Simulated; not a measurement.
## Electronic structure of Ta8N7 in real space

The calculation's input:

```
crystal:
  lattice:
    - [0.0, 4.41, 4.41]
    - [4.41, 0.0, 4.41]
    - [4.41, 4.41, 0.0]
  atoms:
    - { symbol: Ta, position: [0.0, 0.0, 0.0] }
    - { symbol: Ta, position: [0.0, 0.0, 0.5] }
    - { symbol: Ta, position: [0.0, 0.5, 0.0] }
    - { symbol: Ta, position: [0.0, 0.5, 0.5] }
    - { symbol: Ta, position: [0.5, 0.0, 0.0] }
    - { symbol: Ta, position: [0.5, 0.0, 0.5] }
    - { symbol: Ta, position: [0.5, 0.5, 0.0] }
    - { symbol: Ta, position: [0.5, 0.5, 0.5] }
    - { symbol: "N", position: [0.25, 0.25, 0.75] }
    - { symbol: "N", position: [0.25, 0.75, 0.25] }
    - { symbol: "N", position: [0.25, 0.75, 0.75] }
    - { symbol: "N", position: [0.75, 0.25, 0.25] }
    - { symbol: "N", position: [0.75, 0.25, 0.75] }
    - { symbol: "N", position: [0.75, 0.75, 0.25] }
    - { symbol: "N", position: [0.75, 0.75, 0.75] }
scf:
  occupations: { method: gaussian, width: 0.2 }
output:
  forces: true
  stress: true
  eigenvalues: true
  write_density: true
  write_potential: true
  elf: true
  volumetric_format: npy
kpoints:
  mp_grid: { grid: [12, 12, 12] }
hamiltonian:
  xc: lda
relax:
  f_tol: 0.003
  max_steps: 60
  cell: { stress_tol: 0.05 }
```

Launched as:

```sh
dft run input.yaml --threads 8 --pin off --max-ram 24576MiB --backend cpu --events-out ev --progress --plain --runs-dir out
```

Below, planes, directions and counts refer to the conventional cell (a = 8.66 Å, b = 8.66 Å, c = 8.66 Å, α = 90.00°, β = 90.00°, γ = 90.00°).

The fields are those of the run's last geometry, not of the input's.

Space group Fm-3m; a generated structure, not necessarily the stable one; computed without spin polarisation.

Method: DFT LDA, scalar-relativistic, plane waves, PAW.

In a PAW calculation such maps are meaningful between the atoms, not at the nuclei.

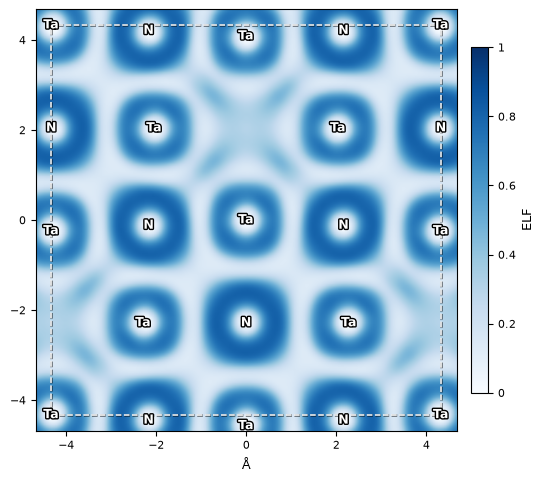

Figure 1. Electron localisation function on the (010) plane of the conventional cell.

Q: What does the map show?

A:
- The plane passes through Ta and N nuclei.
- Ta–N (2.17 Å): the ELF peaks at about 0.80 in the valence shell of N, 0.7 Å from its nucleus, and is about 0.15 at the midpoint (no shared electron pair shows on this line).
- Ta–Ta (2.89 Å): the ELF is about 0.35 at the midpoint.
- Ta–N (2.29 Å): the ELF peaks at about 0.80 in the valence shell of N, 0.7 Å from its nucleus, and is about 0.20 at the midpoint: no localised pair shows between them.
- The features right at Ta lie inside the PAW spheres, where the map follows smoothed inner orbitals and isn't to be read closely.

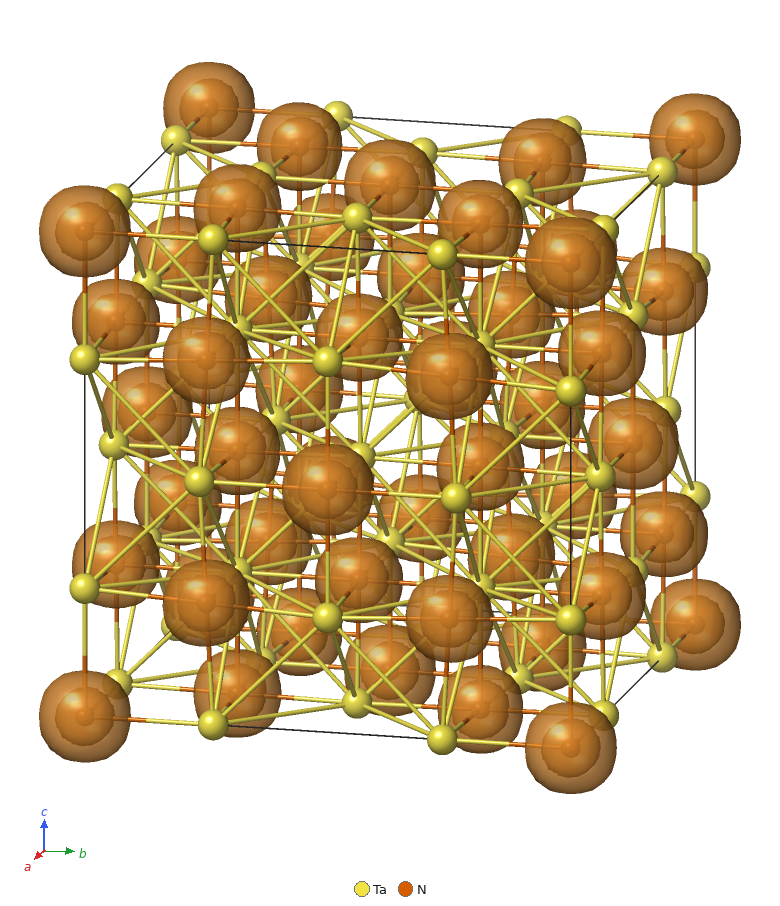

Figure 2. Isosurface of the ELF at 0.75 (orange), seen slightly off an axis. Core shells and regions of very low density are left out. Sticks mark near contacts.

Q: Describe the localisation domains.

A: The ELF exceeds this value in 28 regions wrapped around N (the valence shell of each), counted in one cell of 60 atoms. Any copies at cell faces, edges or corners count once. Profiles from the grid: Ta–N (2.16 Å): the ELF peaks at about 0.80 in the valence shell of N, 0.6 Å from its nucleus, and is about 0.15 at the midpoint: no shared electron pair shows on this line.

Q: Metal or insulator at this level of theory?

A: It has no gap at the Fermi level in this calculation; for some compounds with open d or f shells that is a failure of the functional, or of the magnetic order tried, and not a property.

The LDA cell relaxation behind this (15 atoms in its input) took 57 s (wall time) on 8 threads of Intel Xeon 6975P-C (Granite Rapids), with a peak memory of 1.5 GiB. The host was shared, so the time is rough. The program was a development build.
